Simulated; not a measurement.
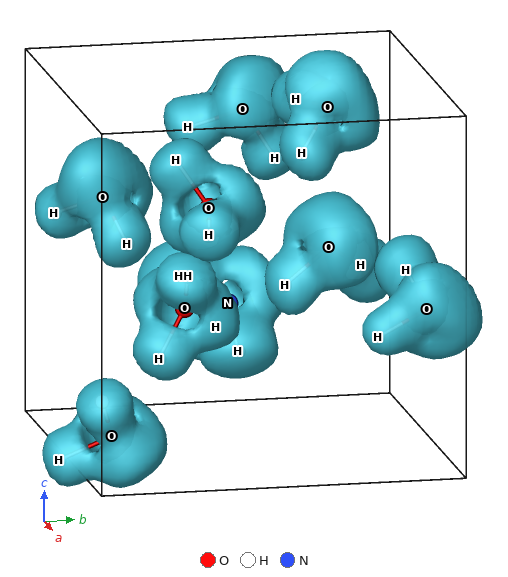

The picture shows: H$_{19}$NO$_{8}$ (amorphous cell). Isosurface of the electron localisation function at 0.75 (cyan), seen slightly off an axis. Only the valence region is drawn (cores and ρ < 0.01 e/Å³ removed). Sticks mark near contacts.

Computed with an electronic-structure code, DFT PBE-D3(BJ), scalar-relativistic, plane waves, PAW.

```yaml
crystal:
  lattice:
    - [6.30883, 0.00000, 0.00000]
    - [0.00000, 6.30883, 0.00000]
    - [0.00000, 0.00000, 6.30883]
  atoms:
    - { symbol: O, position: [0.73057, 0.67708, 0.97915] }
    - { symbol: H, position: [0.58497, 0.61897, 0.96877] }
    - { symbol: H, position: [0.80464, 0.59036, 0.87209] }
    - { symbol: O, position: [0.24002, 0.16382, 0.63989] }
    - { symbol: H, position: [0.34731, 0.20647, 0.53263] }
    - { symbol: H, position: [0.14947, 0.04848, 0.57916] }
    - { symbol: O, position: [0.77632, 0.07588, 0.10893] }
    - { symbol: H, position: [0.86761, 0.02918, 0.22833] }
    - { symbol: H, position: [0.74279, 0.93640, 0.04171] }
    - { symbol: O, position: [0.96617, 0.90111, 0.46433] }
    - { symbol: H, position: [0.83613, 0.87004, 0.54256] }
    - { symbol: H, position: [0.01512, 0.75408, 0.40462] }
    - { symbol: O, position: [0.33769, 0.52733, 0.88654] }
    - { symbol: H, position: [0.36737, 0.60748, 0.75445] }
    - { symbol: H, position: [0.31412, 0.38150, 0.83813] }
    - { symbol: O, position: [0.56455, 0.31893, 0.40019] }
    - { symbol: H, position: [0.67105, 0.30533, 0.51507] }
    - { symbol: H, position: [0.62157, 0.23607, 0.27880] }
    - { symbol: O, position: [0.51007, 0.72522, 0.53629] }
    - { symbol: H, position: [0.42690, 0.83124, 0.46362] }
    - { symbol: H, position: [0.51959, 0.60235, 0.44016] }
    - { symbol: O, position: [0.84647, 0.32756, 0.74450] }
    - { symbol: H, position: [0.82364, 0.24080, 0.87364] }
    - { symbol: H, position: [0.99443, 0.29549, 0.70446] }
    - { symbol: N, position: [0.06652, 0.54303, 0.28541] }
    - { symbol: H, position: [0.19113, 0.54375, 0.18236] }
    - { symbol: H, position: [0.07510, 0.40591, 0.37100] }
    - { symbol: H, position: [0.93437, 0.53726, 0.19084] }
```

Identify the bonds, lone pairs and shells in this picture.

At this value the surface marks out one joined region spread over several atoms (H, N), in which their bonds and any lone pairs are merged and eight joined regions spread over several atoms (H, O), in which their bonds and any lone pairs are merged, counted in one cell of 28 atoms. Any copies at cell faces, edges or corners count once.

Values along some short contacts:
O–H (0.97 Å): the ELF climbs to about 1 towards the hydrogen, as it does in any bond to H (an ordinary covalent bond to hydrogen). N–H (1.02 Å): the ELF climbs to about 1 towards the hydrogen; a covalent bond by its length.

Metal or insulator at this level of theory?

It is gapped, with a Kohn–Sham gap of 4.8 eV at the Γ point, the only k-point used.

Timing: the PBE-D3(BJ) relaxation behind this (28 atoms in its input) took 33 s of wall time on one thread of Arm Neoverse V1, with a peak memory of 0.35 GiB. Launch command: `dft run input.yaml --threads 1 --pin off --max-ram 3072MiB --backend cpu --events-out ev --progress --plain --runs-dir out`. The host was shared with other jobs. The program was a development build.
